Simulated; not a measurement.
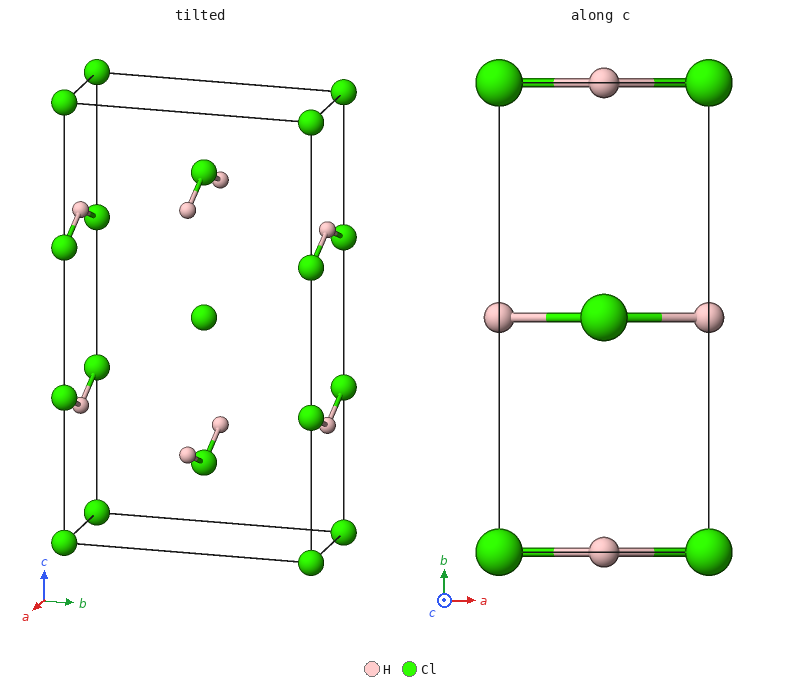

Crystal structure, ball-and-stick style, seen slightly off an axis and along the c axis. Thin lines show the conventional unit cell, with boundary atoms drawn in all their periodic places. Cell: a = 2.84 Å, b = 6.36 Å, c = 11.32 Å, α = 90.00°, β = 90.00°, γ = 90.00°.

The structure was taken from a structure type filled with these elements by a generator (whether the compound takes this form wasn't checked). Earlier steps of the study, as a rule a relaxation of our own, may have changed the cell and positions, so they can lie some per cent off the listed ones. A calculation with the program used it as input.

### Give a description of the structure.

Its composition is H₂Cl₃. Space group: Immm (No. 71). Lattice: body-centred orthorhombic. Cell content 4 H, 6 Cl; Z = 2. H sits among two Cl in a bent arrangement at about 1.5 Å. Cl takes two kinds of site: 2a with no bonds drawn; 4i with two H in a bent arrangement at about 1.5 Å. The bonds build HCl chains along [100]; some Cl atoms get no bond from the drawing's distance rule.

Calculation details: DFT PBE+D3(BJ), scalar-relativistic, plane waves, PAW; plane-wave cutoff 420 eV, k-points about 0.17 Å⁻¹ apart, Gaussian smearing of 0.1 eV, no spin polarisation.

### What is the electronic character?

No gap: in this calculation bands cross the Fermi level.

### What does a Bader analysis give?

H +0.39 e; Cl -0.33 to -0.13 e.

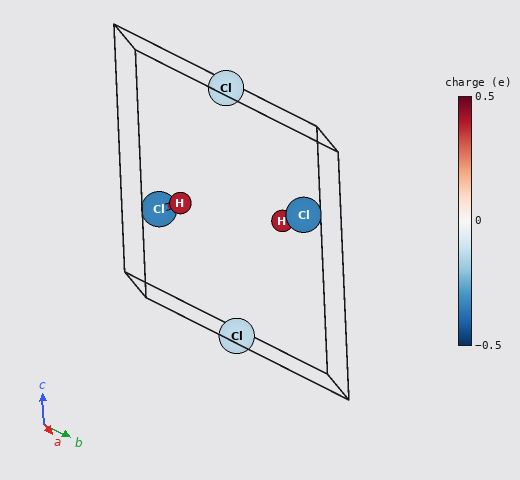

The atoms coloured by those charges. The run's cell of 5 atoms is drawn in a reduced setting, so axes and origin can differ from the first picture.

### Is this an equilibrium geometry for the method given?

Yes. All forces vanish to within 0.01 eV/Å. The pressure is 0.0 GPa, close to zero.

The PBE+D3(BJ) single point behind this (5 atoms in its input) took 5.9 min (wall time) on one thread of Intel Xeon at 2.5 GHz (Skylake/Cascade Lake), with a peak memory of 1.3 GiB. The command was `dft run input.yaml --threads 1 --pin off --max-ram 2560MiB --backend cpu --events-out ev --progress --plain --runs-dir out`. The host was shared with other jobs. The program was a development build.
